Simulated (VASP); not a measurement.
This input was run:

INCAR:
```
  PREC = Accurate
  ENCUT = 520
  EDIFF = 1E-6
  ISMEAR = 0
  SIGMA = 0.03
  LREAL = False
  LASPH = True
  NELM = 100
  ALGO = Normal
  ISIF = 2
  LWAVE = False
  LCHARG = False
  GGA = PE
  NBANDS = 66
  KPAR = 4
```

KPOINTS:
```
regular mesh
0
Gamma
  6 4 6
```

POSCAR:
```
AlGaN2
1.0
    5.4934000000      0.0000000000      0.0000000000
    0.0000000000      6.3391900000      0.0000000000
    0.0000000000      0.0000000000      5.1417100000
Al Ga N
4 4 8
Direct
    0.5821570000      0.1251200000      0.0007600000
    0.0821570000      0.3748800000      0.0007600000
    0.9178430000      0.6251200000      0.5007600000
    0.4178430000      0.8748800000      0.5007600000
    0.5851150000      0.6247220000      0.0010480000
    0.4148850000      0.3752780000      0.5010480000
    0.9148850000      0.1247220000      0.5010480000
    0.0851150000      0.8752780000      0.0010480000
    0.9112350000      0.1311620000      0.8864110000
    0.4225220000      0.8809820000      0.8717550000
    0.4112350000      0.3688380000      0.8864110000
    0.9225220000      0.6190180000      0.8717550000
    0.5887650000      0.6311620000      0.3864110000
    0.0774780000      0.3809820000      0.3717550000
    0.0887650000      0.8688380000      0.3864110000
    0.5774780000      0.1190180000      0.3717550000
```

KPOINTS_OPT:
```
path GXSYGZURTZ,YT,UX,SR
10
line-mode
reciprocal
 0.0000000000  0.0000000000  0.0000000000  G
 0.0000000000  0.0000000000  0.5000000000  X

 0.0000000000  0.0000000000  0.5000000000  X
 0.5000000000  0.0000000000  0.5000000000  S

 0.5000000000  0.0000000000  0.5000000000  S
 0.5000000000  0.0000000000  0.0000000000  Y

 0.5000000000  0.0000000000  0.0000000000  Y
 0.0000000000  0.0000000000  0.0000000000  G

 0.0000000000  0.0000000000  0.0000000000  G
 0.0000000000  0.5000000000  0.0000000000  Z

 0.0000000000  0.5000000000  0.0000000000  Z
 0.0000000000  0.5000000000  0.5000000000  U

 0.0000000000  0.5000000000  0.5000000000  U
 0.5000000000  0.5000000000  0.5000000000  R

 0.5000000000  0.5000000000  0.5000000000  R
 0.5000000000  0.5000000000  0.0000000000  T

 0.5000000000  0.5000000000  0.0000000000  T
 0.0000000000  0.5000000000  0.0000000000  Z

 0.5000000000  0.0000000000  0.0000000000  Y
 0.5000000000  0.5000000000  0.0000000000  T

 0.0000000000  0.5000000000  0.5000000000  U
 0.0000000000  0.0000000000  0.5000000000  X

 0.5000000000  0.0000000000  0.5000000000  S
 0.5000000000  0.5000000000  0.5000000000  R
```

System: AlGaN₂, space group Pna2_1 (No. 33), 16 atoms in the cell.

Level of theory: PBE, VASP PAW PBE potentials, release 64 (Al, Ga_d, N), no spin polarisation, no spin-orbit coupling, 6×4×6 k mesh, 520 eV cutoff, Gaussian smearing of 0.03 eV; code VASP.

What will the band structure and density of states look like? The path is Γ–X–S–Y–Γ–Z–U–R–T–Z|Y–T|U–X|S–R.

The material is gapped. The gap along this path is 2.87 eV and direct: both edges lie at Γ. The top valence level at Γ is a single band, not degenerate (spin aside). The next level lies only 0.05 eV lower. The top valence band spans 1.2 eV and the lowest conduction band 3.0 eV. The direct gaps are 5.17 eV at Z, 5.82 eV at S and 5.16 eV at Y.

LDA, GGA and most meta-GGA functionals understate gaps. The cell was built by a generator and needn't be a form met in nature. In reduced coordinates of the cell that was run, X is (0, 0, 0.5), S is (0.5, 0, 0.5), Y is (0.5, 0, 0), Z is (0, 0.5, 0), U is (0, 0.5, 0.5), R is (0.5, 0.5, 0.5) and T is (0.5, 0.5, 0).

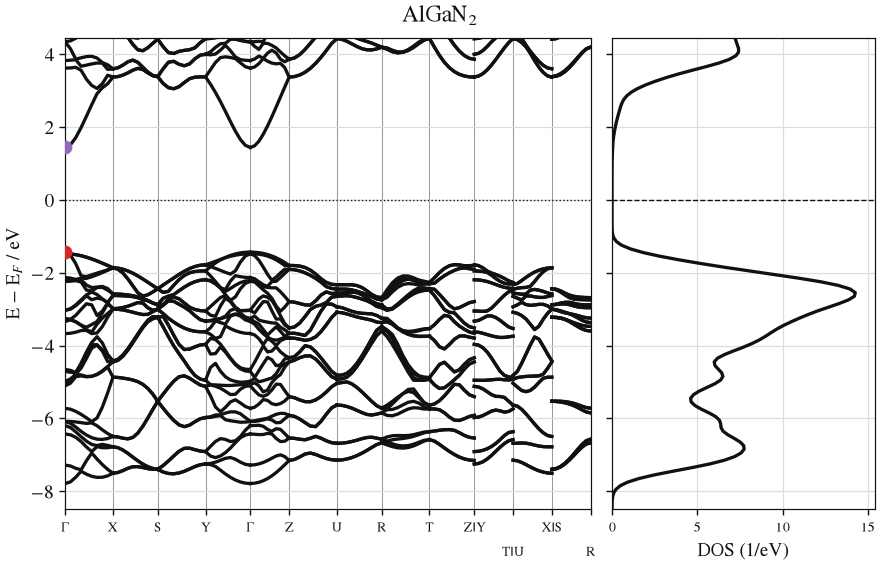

Band structure and density of states. Energies are counted from the Fermi level, put mid-gap where there is a gap. The DOS curve is built from the levels of the k mesh with Gaussians 0.55 eV wide, which also blur the band edges; ripples of that width can come from the mesh.

Timing: the PBE band structure behind this (16 atoms in its input) took 8.4 min (wall time) on 4 MPI ranks of AMD EPYC 7R13 (Zen 3). The command was `mpirun -np 4 vasp_std > vasp.out`. The host was shared, so the time is rough.
